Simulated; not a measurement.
## Electronic structure of Mg₄Se in real space

Input file:

```
crystal:
  lattice:
    - [1.8121588639, 1.0462504079, 10.75259425]
    - [-1.8121588639, 1.0462504079, 10.75259425]
    - [0.0, -2.0925008158, 10.75259425]
  atoms:
    - { symbol: Mg, position: [0.3849651329, 0.3849651329, 0.3849651329] }
    - { symbol: Mg, position: [0.7951741259, 0.7951741259, 0.7951741259] }
    - { symbol: Mg, position: [0.2048258741, 0.2048258741, 0.2048258741] }
    - { symbol: Mg, position: [0.6150348671, 0.6150348671, 0.6150348671] }
    - { symbol: Se, position: [0.0, 0.0, 0.0] }
basis:
  ecutwfc: 420
kpoints:
  mp_grid: { grid: [12, 12, 12] }
  band_path:
    path:
      - [[0.0, 0.0, 0.0], [0.5, 0.5, 0.5], [0.82702153, 0.17297847, 0.5]]
      - [[0.5, -0.17297847, 0.17297847], [0.5, 0.0, 0.0], [0.0, 0.0, 0.0], [0.33648924, -0.33648924, 0.0]]
      - [[0.66351076, 0.0, 0.33648924], [0.5, 0.0, 0.5], [0.0, 0.0, 0.0]]
    npoints: 14
hamiltonian:
  xc: pbe
scf:
  occupations: { method: gaussian, width: 0.1 }
  n_extra_bands: 12
output:
  forces: true
  stress: true
  eigenvalues: true
  populations: true
  dos: { projected: true, de: 0.02, nscf_kmesh: { grid: [15, 15, 15] } }
  bader: true
  write_density: true
  write_potential: true
  elf: true
  volumetric_format: npy
```

Run with:

```sh
dft run input.yaml --threads 1 --pin off --max-ram 2560MiB --backend cpu --events-out ev --progress --plain --runs-dir out
```

Below, planes, directions and counts refer to the conventional cell (a = 3.62 Å, b = 3.62 Å, c = 32.26 Å, α = 90.00°, β = 90.00°, γ = 120.00°).

Space group R-3m; a cell that goes back to a database of computed crystals (as listed there, or changed since), not necessarily the ambient phase; a generated structure, not necessarily the stable one.

All numbers below come from DFT PBE, scalar-relativistic, plane waves, PAW.

Core electrons are frozen (PAW), and the valence fields are smoothed inside the atomic spheres.

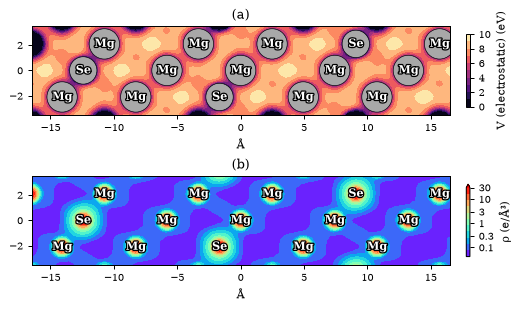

Figure 1. (a) electrostatic potential (local pseudopotential plus Hartree) felt by an electron; (b) valence charge density (pseudo) on the (110) plane of the conventional cell. Grey discs cover the atomic cores in the potential map.

Q: What does the map show?

A:
- Atoms in the plane: Mg and Se.
- Mg–Se (2.67 Å): ρ at the midpoint is about 0.27 e/Å³.
- Between the atoms the lowest density in this plane is 0.04 e/Å³.
- Outside the cores the potential energy rises away from the atoms and is highest about 2.4 Å from the nearest atoms; its zero is arbitrary.

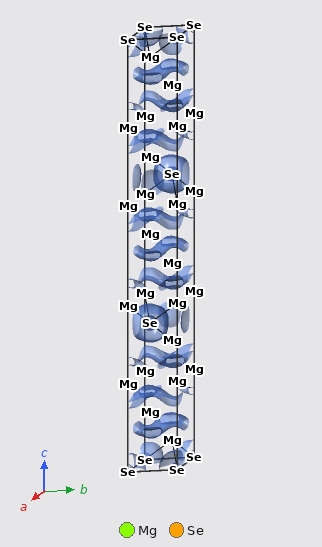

Figure 2. Isosurface of the electron localisation function at 0.6 (blue), seen slightly off an axis. Only the valence region is drawn (cores and ρ < 0.01 e/Å³ removed). Sticks mark near contacts.

Q: Where are the electrons localised?

A: The surface consists of three regions wrapped around Se (the valence shell of each) and sheets that run through the cell in two directions, counted in one cell of 15 atoms. Regions shared between cells count once.


Mg–Se (2.67 Å): the ELF is about 0.75 at the midpoint.

Q: How much charge does the calculation move between the atoms?

A: Electrons move from Mg towards Se. Bader charges: Mg 0.00 to +0.90 and Se −1.80 e.

Q: Does the calculation give a band gap?

A: It is metallic or semimetallic at this level of theory: no gap opens.

Cost: the PBE single point behind this (5 atoms in its input) needed 1.7 min of wall time on one thread of Intel Xeon Platinum 8488C (Sapphire Rapids), with a peak memory of 1.2 GiB. The host was shared, and the program was a development build.
